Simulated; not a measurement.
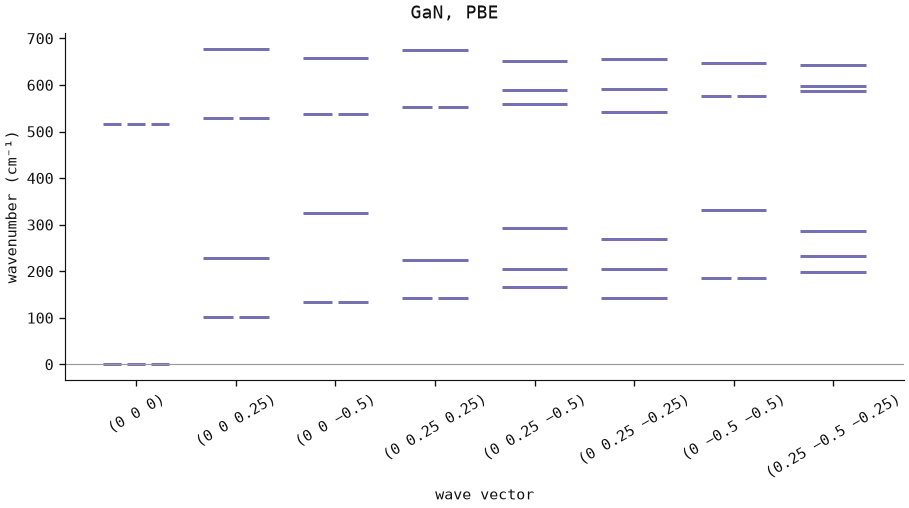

The figure shows the phonon frequencies at several wave vectors (in fractions of the reciprocal vectors of the given cell) for GaN, space group F-43m (No. 216) (cell built by us, not taken from a database). Imaginary frequencies are drawn as negative.

The given structure:
```yaml
crystal:
  lattice:
    - [0.00000, 2.27426, 2.27426]
    - [2.27426, 0.00000, 2.27426]
    - [2.27426, 2.27426, 0.00000]
  atoms:
    - { symbol: Ga, position: [0.25000, 0.25000, 0.25000] }
    - { symbol: N, position: [0.00000, 0.00000, 0.00000] }
```

Method: harmonic phonon frequencies at the irreducible points of a q mesh with atoms at rest in the given cell, q in fractions of the reciprocal cell vectors, no long-range term at q = 0, imaginary frequencies are negative, the first points where there are many; plane waves with PAW datasets. Level: PBE, no spin polarisation.

```csv
setting,value
wave cutoff,420 eV
k mesh,12×12×12
occupations,fixed
pressure,0 GPa
phonon method,linear response
q mesh,4×4×4
```

> Are there unstable modes?

No frequency is imaginary, so the structure is stable to these displacements at the wave vectors computed.

> What is the highest frequency?

The highest mode among the wave vectors computed lies at 676.8 cm⁻¹, at (0 0 0.25) (at the zone centre itself the field of polar modes is left out).

Keep in mind: response not fully shown to be converged on the k mesh.

The PBE phonon run behind this took 7.4 min (wall time) on one thread of Arm Neoverse V2, with a peak memory of 1.5 GiB. Command: `dft run input.yaml --threads 1 --pin off --max-ram 2560MiB --backend cpu --events-out ev --progress --plain --runs-dir out`. The host was shared with other jobs. The program was a development build.
